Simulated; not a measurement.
# SnO2: band-structure calculation

System: SnO2 (Fm-3m, 3 atoms in the cell).
Method: DFT, PBE, PAW with the program's default frozen-core files, scalar-relativistic, no spin polarisation.

Its volume is 0.62 times that of the source entry. It belongs to a series of runs on one base structure; here: volume scaled by 0.62, PAW files. Figures and captions count atoms from 1; the log counts them from 0 in places.

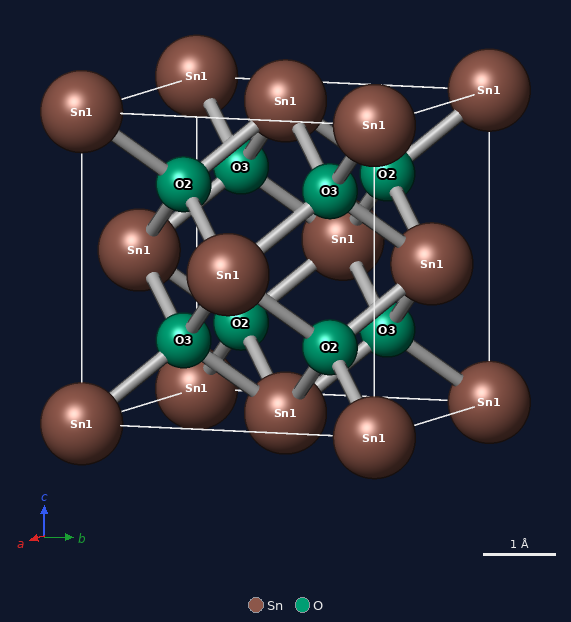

The structure (ball-and-stick view of the cell 4 times as large as that of the calculation, set on its symmetry axes, seen slightly off an axis; atoms are numbered from 1 in the order of the input). Near neighbours in the crystal (not all of them lie inside the picture): Sn has 8 O at 1.90 Å; O has 4 Sn at 1.90 Å.

## Key numbers

- outcome: converged
- space group (tolerance 0.01 Å): Fm-3m (225)
- electrons treated: 26
- free energy: −7151.1475 eV
- Fermi energy: 24.180 eV
- gap on the k-point mesh: 4.96 eV
- pressure: 273.07 GPa
- largest force (length of the vector): under 0.001 eV/Å
- hardware: 1 thread of Intel Xeon @ 2.50GHz (Skylake/Cascade Lake), 32 GiB of memory available, shared host
- wall time: 3.5 s
- peak memory: 0.37 GiB

## Notes

The cell is under a pressure of 273 GPa at this level, so it is not at its volume of zero pressure.

## Input file
```yaml
crystal:
  lattice:
    - [0.0, 2.1928028906, 2.1928028906]
    - [2.1928028906, 0.0, 2.1928028906]
    - [2.1928028906, 2.1928028906, 0.0]
  atoms:
    - { symbol: Sn, position: [0.0, 0.0, 0.0] }
    - { symbol: O, position: [0.25, 0.25, 0.25] }
    - { symbol: O, position: [0.75, 0.75, 0.75] }
kpoints:
  mp_grid: { grid: [12, 12, 12] }
  band_path:
    path:
      - [0.0, 0.0, 0.0]
      - [0.5, 0.0, 0.5]
      - [0.625, 0.25, 0.625]
      - [0.375, 0.375, 0.75]
      - [0.0, 0.0, 0.0]
      - [0.5, 0.5, 0.5]
      - [0.5, 0.25, 0.75]
      - [0.5, 0.0, 0.5]
    npoints: 8
scf:
  occupations: { method: fermi_dirac, width: 0.08 }
hamiltonian:
  xc: pbe
  pseudopotentials: { kind: paw }
output:
  forces: true
  stress: true
  eigenvalues: true
  populations: true
  dos: { projected: true, de: 0.2, e_range: [-14, 8] }
  write_density: true
  write_potential: true
  elf: true
  volumetric_format: npy
```

Command:
```bash
dft run input.yaml --threads 1 --pin off --max-ram 3072MiB --backend cpu --events-out ev --progress --plain --runs-dir out
```

## The program's output
```
Engine: dft, x86_64-unknown-linux-gnu
Pseudopotentials: kind: paw
Pseudopotential: Sn, paw, valence charge 14, recommended cutoff 420 eV (normal), Sn.paw
Pseudopotential: O, paw, valence charge 6, recommended cutoff 420 eV (normal), O.paw
Functional definition: PBE
  parameter kappa = 0.804
  parameter beta = 0.06672455060314922
  exchange = pbe_x(kappa = kappa, mu = beta*pi^2/3)
  correlation = pbe_c(beta = beta)
Crystal: 3 atoms, lattice volume = 21.088 Å³
Basis set: ecut = 420 eV, 411 PW (Γ), exchange–correlation on 48×48×48 points (8 copies of the dense FFT grid, shifted against one another)
Bands: 17, of which v1, the nominal top of the filled ones, is band 13 counted from 1 (12 counted from 0)
Symmetry: 48 space group operations
Space group: Fm-3m (ITA 225), of the structure as read, at distance tolerance 2.8e-5 Å
k-points: 72 of 1728
Non-local potential: Sn, projectors of the file, l = 0: 2, l = 1: 2, l = 2: 2, l = 3: 2
Non-local potential: O, projectors of the file, l = 0: 2, l = 1: 2, l = 2: 1
PAW form: soft (Blöchl's): semilocal exchange-correlation on the pseudo side does not see the compensation charge
PAW one-centre angular grid: Sn, 590 points (default); XC on 64 Gauss nodes
PAW one-centre angular grid: O, 110 points (default); XC on 64 Gauss nodes
Initial density: superposition of atomic densities (neutral atoms: chi_scale 0, normalization atom), corrected by the library's trained network
Initial wavefunctions: pseudopotential atomic-orbital guess
Functional: x = pbe(κ = 0.804, μ = 0.2195149727645171), c = pbe(β = 0.06672455060314922)
SCF iter   1: F=—  HF=-7151.152926 eV  |F-HF|=—  |Δ(HF+E_count)|=         —  Δρ=8.11e-3  dr2=1.30e-2  ethr=1.77e-3  ⟨swp⟩=5.8  Hψ=6116  notcnv=0
preconditioner: auto → none  [insulator: Δε(μ)=4.969 eV  Ē_g=24.687 eV  σ=0.080 eV  W_gap=1.00  n_scr=8 (ndim 8)  ℏωp=41.2 eV  f_vac=0.006  D(μ)=0.00/eV (n_scr^D=0)  ε∞_Penn≈3.8]
SCF iter   2: F=—  HF=-7151.147037 eV  |F-HF|=—  |Δ(HF+E_count)|=   5.89e-3  Δρ=3.11e-3  dr2=9.95e-4  ethr=5.00e-5  ⟨swp⟩=2.0  Hψ=2891  notcnv=0
SCF iter   3: F=—  HF=-7151.147645 eV  |F-HF|=—  |Δ(HF+E_count)|=   6.08e-4  Δρ=1.09e-3  dr2=8.95e-5  ethr=3.83e-6  ⟨swp⟩=2.3  Hψ=2017  notcnv=0
SCF iter   4: F=—  HF=-7151.147477 eV  |F-HF|=—  |Δ(HF+E_count)|=   1.68e-4  Δρ=6.41e-5  dr2=4.04e-7  ethr=3.44e-7  ⟨swp⟩=2.5  Hψ=2019  notcnv=0
iter 5 did not close the SCF: its close was put off for the readings that it lacked (scf_convergence_deferred on its scf_iter line)
SCF iter   5: F=-7151.147478 eV  HF=-7151.147478 eV  |F-HF|=3.43e-8  |Δ(HF+E_count)|=   4.33e-7  Δρ=1.35e-5  dr2=2.49e-8  ethr=1.56e-9  ⟨swp⟩=2.6  Hψ=2357  notcnv=0
SCF iter   6: F=-7151.147478 eV  HF=-7151.147478 eV  |F-HF|=9.35e-10  |Δ(HF+E_count)|=   4.01e-8  Δρ=1.77e-6  dr2=3.42e-10  ethr=9.56e-11  ⟨swp⟩=8.1  Hψ=8623  notcnv=0
SCF 1 converged in 6 iterations: F = -7151.147478 eV  dr2 = 3.42e-10
  greatest PAW one-centre occupation: 0.999 electrons in one spin orbital (limit 2), on the Sn atom at site 0 (counted from 0), in its partial waves of l = 2
NSCF: frozen V_eff on 57 k-points
SCF converged after 6 iterations
Free energy (F): -7151.147478 eV
Harris-Foulkes:  -7151.147478 eV  (|F-HF|=9.35e-10)
Internal energy: -7151.147478 eV  (E = F + TS)
E sigma→0 (E₀):  -7151.147478 eV
Fermi energy:    24.179895 eV
--- Per-component energies (eV) ---
  E_band       = 212.097676
  E_kinetic    = 587.371596
  E_local      = -728.982935  (includes V_loc(G=0)·N_el)
  E_nonlocal   = 74.786833
  E_hartree    = 516.770869
  E_xc         = -537.646161
  E_vxc        = -296.038036  (∫ρ·V_xc dr)
  E_paw        = -4475.069046  (= ΣΔE_a)
  E_vpaw       = -458.586477  (= ΣTr[D̂ρ^β])
  E_aug_tail   = 0.005269  (compensation charges beyond the density's cutoff)
  E_ewald      = -2588.383902
  E_smearing   = -0.000000  (= −TS)
  E_closure    = -0.000000  (closes the sum)
  Σ components = -7151.147478   (vs F -7151.147478, Δ=0.00e0)
--- Forces (eV/Å), atoms counted from 1 ---
  atom   1  Sn    -0.00000000     0.00000000     0.00000000
  atom   2  O      0.00000000     0.00000000     0.00000000
  atom   3  O      0.00000000    -0.00000000    -0.00000000
  max |Σ_I F_I| component: 5.78e-18 eV/Å
--- Stress (GPa, compression-positive) ---
      273.066095      -0.000000       0.000000
        0.000000     273.066095      -0.000000
        0.000000      -0.000000     273.066095
  P = ⅓ Tr σ = 273.0661 GPa (2730.661 kbar)
--- Band table (eV; the first three rows and the last of 72) ---
  k-point 0: bands = ["-3.4890", "0.1219", "0.1219", "0.1219", "1.1028", "1.1028", "4.6740", "17.5016", "17.5016", "17.5016", "18.9436", "18.9436", "18.9436", "27.0228", "29.9656", "29.9656", "29.9656"]
  k-point 1: bands = ["-3.3668", "-0.0392", "0.1514", "0.1514", "1.0979", "1.0979", "4.8648", "16.9737", "17.3745", "17.3745", "18.8298", "18.9008", "18.9008", "27.4457", "29.9089", "30.2654", "30.2654"]
  k-point 2: bands = ["-3.0316", "-0.3801", "0.2272", "0.2272", "1.0913", "1.0913", "5.2563", "15.8760", "17.0342", "17.0342", "18.3605", "18.7877", "18.7877", "28.5091", "29.8567", "31.1223", "31.1223"]
  k-point 71: bands = ["-1.5328", "-1.5328", "0.7155", "1.0307", "1.1205", "4.0141", "4.0141", "9.8491", "11.8505", "16.8250", "16.8250", "20.4444", "21.6541", "30.3061", "30.6178", "36.2750", "36.2750"]
--- Löwdin populations: 3 sites ---
  site symbol       q [e]
     0     Sn     12.0191
     1      O      6.8970
     2      O      6.8970
  spilling = 0.007191 (of n_electrons = 26.000000)
```

## File dos.tsv
```
# E-E_F[eV]	g_bin_mean(E)[states/eV]	N(E)
# format = dft-dos/2
# fermi_ev = 24.179895
# fermi_mp_grid = 12 12 12
# fermi_mp_shift = 0 0 0
# g_bin_mean(E): the states in a bin one row spacing wide, centred on E, divided by that spacing. States that the method places at a single energy (under output.dos.method: tetrahedron, those of a tetrahedron whose four corners have one energy) are counted whole in the row whose bin holds that energy (on the edge of two bins, in the lower row). The sum of g_bin_mean over a run of rows, times the row spacing, is the number of states from half a spacing under the first of them to half a spacing over the last (a plain sum, not the trapezoid rule).
-14.000000	5.431105e-1	1.420424e1
-13.800000	5.152878e-1	1.430868e1
-13.600000	5.047417e-1	1.441126e1
-13.400000	4.648533e-1	1.450833e1
-13.200000	4.444063e-1	1.459867e1
-13.000000	4.374899e-1	1.468674e1
-12.800000	4.279494e-1	1.477346e1
-12.600000	4.086106e-1	1.485756e1
-12.400000	3.896670e-1	1.493696e1
-12.200000	4.797813e-1	1.501770e1
-12.000000	6.904291e-1	1.513707e1
-11.800000	9.052849e-1	1.529515e1
-11.600000	9.896000e-1	1.549115e1
-11.400000	9.926135e-1	1.568710e1
-11.200000	9.984180e-1	1.588731e1
-11.000000	1.002463e0	1.608716e1
-10.800000	1.008075e0	1.628753e1
-10.600000	1.031927e0	1.649164e1
-10.400000	1.054446e0	1.669972e1
-10.200000	1.079915e0	1.691421e1
-10.000000	1.068362e0	1.712961e1
-9.800000	1.041804e0	1.734065e1
-9.600000	1.054830e0	1.754855e1
-9.400000	1.097513e0	1.776382e1
-9.200000	1.143653e0	1.798778e1
-9.000000	1.231507e0	1.822252e1
-8.800000	1.419455e0	1.848426e1
-8.600000	1.689422e0	1.879664e1
-8.400000	1.549973e0	1.913257e1
-8.200000	1.229668e0	1.941762e1
-8.000000	7.145810e-1	1.960606e1
-7.800000	5.378718e-1	1.972643e1
-7.600000	6.041429e-1	1.983552e1
-7.400000	7.101457e-1	1.996697e1
-7.200000	1.027978e0	2.013966e1
-7.000000	9.717147e-1	2.034484e1
-6.800000	9.709254e-1	2.053688e1
-6.600000	8.072179e-1	2.072320e1
-6.400000	6.840381e-1	2.086220e1
-6.200000	8.326414e-1	2.101809e1
-6.000000	7.968874e-1	2.117648e1
-5.800000	1.201855e0	2.135685e1
-5.600000	1.538001e0	2.166091e1
-5.400000	1.461452e0	2.195252e1
-5.200000	1.549825e0	2.225339e1
-5.000000	1.581112e0	2.256560e1
-4.800000	1.646324e0	2.288999e1
-4.600000	1.690162e0	2.322278e1
-4.400000	1.780944e0	2.356850e1
-4.200000	1.839639e0	2.393338e1
-4.000000	1.922437e0	2.430748e1
-3.800000	2.037506e0	2.470834e1
-3.600000	1.547636e0	2.507480e1
-3.400000	1.216777e0	2.534369e1
-3.200000	1.151382e0	2.558451e1
-3.000000	9.032769e-1	2.579639e1
-2.800000	5.260205e-1	2.593304e1
-2.600000	1.103821e-1	2.599805e1
-2.400000	0.000000e0	2.600000e1
-2.200000	0.000000e0	2.600000e1
-2.000000	0.000000e0	2.600000e1
-1.800000	0.000000e0	2.600000e1
-1.600000	0.000000e0	2.600000e1
-1.400000	0.000000e0	2.600000e1
-1.200000	0.000000e0	2.600000e1
-1.000000	0.000000e0	2.600000e1
-0.800000	0.000000e0	2.600000e1
-0.600000	0.000000e0	2.600000e1
-0.400000	0.000000e0	2.600000e1
-0.200000	0.000000e0	2.600000e1
0.000000	0.000000e0	2.600000e1
0.200000	0.000000e0	2.600000e1
0.400000	0.000000e0	2.600000e1
0.600000	0.000000e0	2.600000e1
0.800000	0.000000e0	2.600000e1
1.000000	0.000000e0	2.600000e1
1.200000	0.000000e0	2.600000e1
1.400000	0.000000e0	2.600000e1
1.600000	0.000000e0	2.600000e1
1.800000	0.000000e0	2.600000e1
2.000000	0.000000e0	2.600000e1
2.200000	0.000000e0	2.600000e1
2.400000	9.860879e-4	2.600000e1
2.600000	5.701705e-2	2.600333e1
2.800000	1.486138e-1	2.602498e1
3.000000	1.822467e-1	2.605874e1
3.200000	2.335412e-1	2.609958e1
3.400000	2.811459e-1	2.615151e1
3.600000	3.211595e-1	2.621200e1
3.800000	3.560195e-1	2.627960e1
4.000000	4.003261e-1	2.635485e1
4.200000	4.782608e-1	2.644337e1
4.400000	4.840416e-1	2.654015e1
4.600000	4.973188e-1	2.663782e1
4.800000	5.626371e-1	2.674120e1
5.000000	7.064373e-1	2.686889e1
5.200000	8.412903e-1	2.702280e1
5.400000	9.683331e-1	2.720279e1
5.600000	1.031962e0	2.740796e1
5.800000	9.619242e-1	2.760683e1
6.000000	1.054458e0	2.780308e1
6.200000	1.164086e0	2.803217e1
6.400000	1.109164e0	2.825392e1
6.600000	7.030037e-1	2.845275e1
6.800000	8.126239e-1	2.857407e1
7.000000	1.744305e0	2.882857e1
7.200000	1.931191e0	2.921619e1
7.400000	1.174656e0	2.954965e1
7.600000	7.159264e-1	2.971626e1
7.800000	6.002280e-1	2.984735e1
8.000000	5.109082e-1	2.995689e1
```

## File populations.tsv
```
# site	symbol	l	j	q
# orbitals = lowdin
# n_electrons = 26.000000
# spilling = 0.007191
0	Sn	0_5S	-	0.652677
0	Sn	1_5P	-	1.379823
0	Sn	2_4D	-	9.986566
1	O	0_2S	-	1.665012
1	O	1_2P	-	5.231977
2	O	0_2S	-	1.665012
2	O	1_2P	-	5.231977
```

## File v_z.tsv
```
# z_ang	v_es[eV]	v_tot[eV]
# format = dft-planar-average/11
# xc	pbe
# density_cutoff_ev	1680
# datasets	Sn=:simpson_from_first_knot:soft	O=:simpson_from_first_knot:soft
# lattice	0.000000000	2.192802891	2.192802891
# lattice	2.192802891	0.000000000	2.192802891
# lattice	2.192802891	2.192802891	0.000000000
# sites	3
# site	50	0.000000000	0.000000000	0.000000000
# site	8	1.096401445	1.096401445	1.096401445
# site	8	3.289204336	3.289204336	3.289204336
0.000000	1.663816e1	-1.179635e0
0.129212	1.582888e1	-1.859482e0
0.258424	1.393484e1	-3.423736e0
0.387636	1.182743e1	-5.001379e0
0.516849	9.963685e0	-6.124736e0
0.646061	8.785269e0	-6.479023e0
0.775273	8.643864e0	-5.723335e0
0.904485	9.617670e0	-3.818989e0
1.033697	1.150966e1	-1.229751e0
1.162909	1.384270e1	1.556705e0
1.292121	1.610232e1	4.247390e0
1.421334	1.791453e1	6.407907e0
1.550546	1.864700e1	7.260359e0
1.679758	1.791453e1	6.407907e0
1.808970	1.610232e1	4.247390e0
1.938182	1.384270e1	1.556705e0
2.067394	1.150966e1	-1.229751e0
2.196607	9.617670e0	-3.818989e0
2.325819	8.643864e0	-5.723335e0
2.455031	8.785269e0	-6.479023e0
2.584243	9.963685e0	-6.124736e0
2.713455	1.182743e1	-5.001379e0
2.842667	1.393484e1	-3.423736e0
2.971879	1.582888e1	-1.859482e0
```

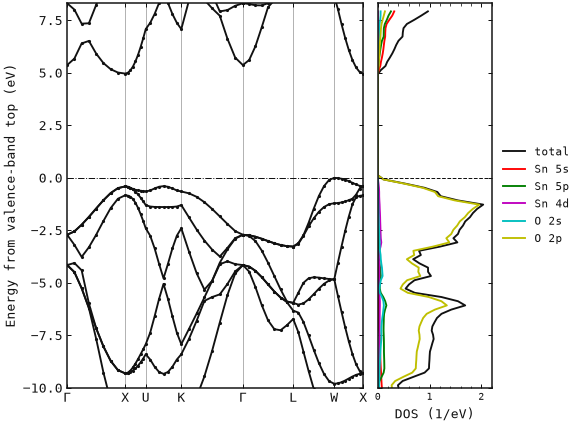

Band structure along Γ–X–U–K–Γ–L–W–X and density of states (projected on Löwdin-orthogonalised atomic shells), with energies from the valence-band top. There is a gap of 4.96 eV on this path, indirect, from W to X.

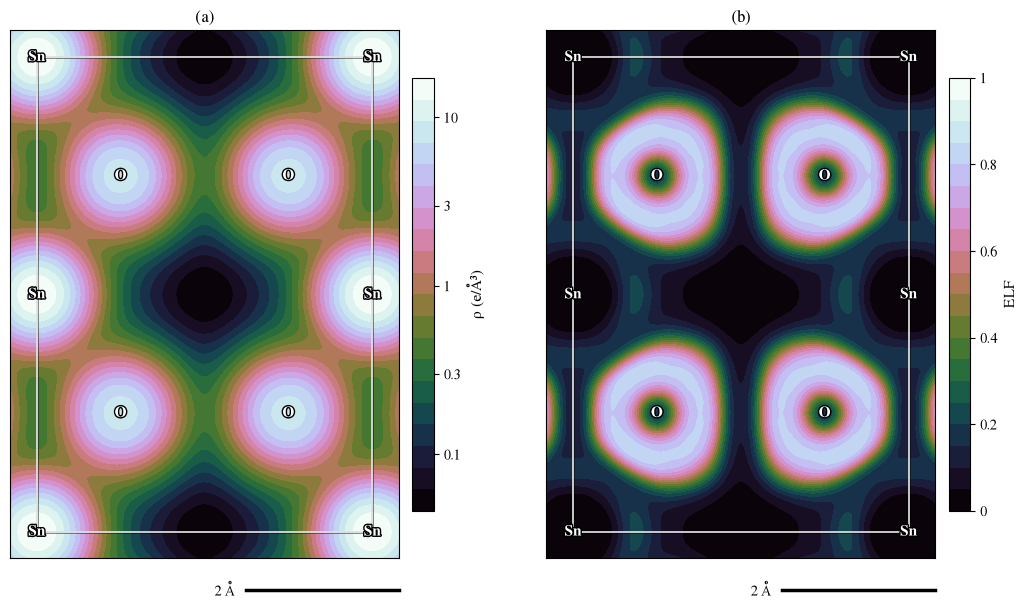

(a) valence charge density (pseudo); (b) electron localisation function on the (011) plane of the conventional cell. The section cuts through Sn and O sites. Sn–O (1.90 Å): ρ is about 0.93 e/Å³ halfway; the ELF is about 0.20 at the midpoint. Away from the nuclei the density in this plane falls to 0.05 e/Å³ at its lowest. The fields are those of the smooth PAW valence density.
